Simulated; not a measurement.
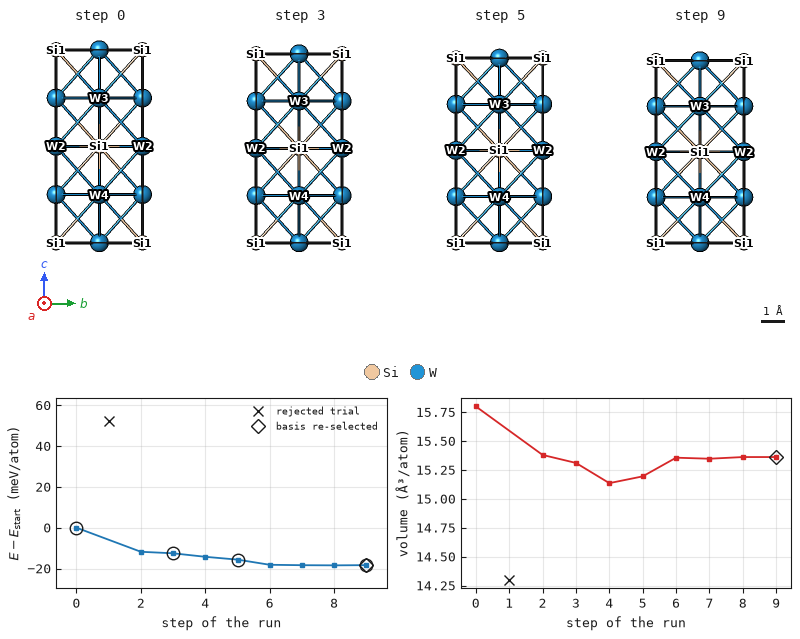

Frames of a relaxation of solid SiW$_{3}$ (built on the TiAl3 (D0_22)_139 type) (coarse preliminary run), marked on the history of the run. Style: ball-and-stick. Shown: the conventional cell (2 times the calculation's cell), along the a axis. Lengths and directions refer to the drawn axes.

Case: TiAl3 (D0_22) type (I4/mmm, No. 139).

All numbers below come from DFT PBE, scalar-relativistic, plane waves, PAW. Set-up: plane-wave cutoff 420 eV; k-point mesh 6 × 6 × 6; occupations gaussian; smearing width 0.1 eV; no spin polarisation; cell and atoms relaxed; force threshold 0.04 eV/Å; at most 70 steps.

> What happens along the run?

The atoms keep their places relative to the cell (all moves are under 0.005 Å). Cell: a = b 3.839 → 3.897 Å (+1.5 %), c 8.576 → 8.092 Å (−5.6 %). Volume −2.8 %. Some distances before and after: Si1–W3 2.878 → 2.809 Å, W2–W3 2.878 → 2.809 Å, W3–W4 2.715 → 2.756 Å, Si1–W2 2.715 → 2.756 Å. The space group stays I4/mmm (No. 139). After 7 accepted moves (9 points after the start) the energy has fallen by 18.3 meV per atom. All forces vanish by symmetry, so only the cell relaxes. The pressure goes from −7.41 to −0.01 GPa. The line search rejected the trial step at point 1 of the run, counted from 0. The SCF was repeated once at an unchanged geometry on a basis and grid sized afresh for the cell, which shifted the energy by 0.1 meV per atom at most. Cost: 49 s on 1 thread of Intel(R) Xeon(R) Platinum 8259CL CPU @ 2.50GHz (Skylake/Cascade Lake), with other jobs on the host, peak memory 0.41 GiB. Energy changes below include the shifts from bases selected anew. From step 0 to 3: volume −3.1 %, energy −12.5 meV per atom. From step 3 to 5: volume −0.8 %, energy −3.1 meV per atom. From step 5 to 9: volume +1.1 %, energy −2.7 meV per atom.

| step | E − E(0), meV/atom | pressure, GPa | volume, Å³/atom | note |
| --- | --- | --- | --- | --- |
| 0 | 0.00 | -7.41 | 15.800 |  |
| 1 | 52.36 | 21.73 | 14.300 | rejected |
| 2 | -11.80 | -0.71 | 15.380 |  |
| 3 | -12.54 | 0.52 | 15.311 |  |
| 4 | -14.25 | 3.87 | 15.136 |  |
| 5 | -15.64 | 2.80 | 15.195 |  |
| 6 | -18.16 | 0.02 | 15.356 |  |
| 7 | -18.37 | 0.29 | 15.347 |  |
| 8 | -18.44 | -0.01 | 15.362 |  |
| 9 | -18.34 | -0.01 | 15.362 | same geometry, new basis |
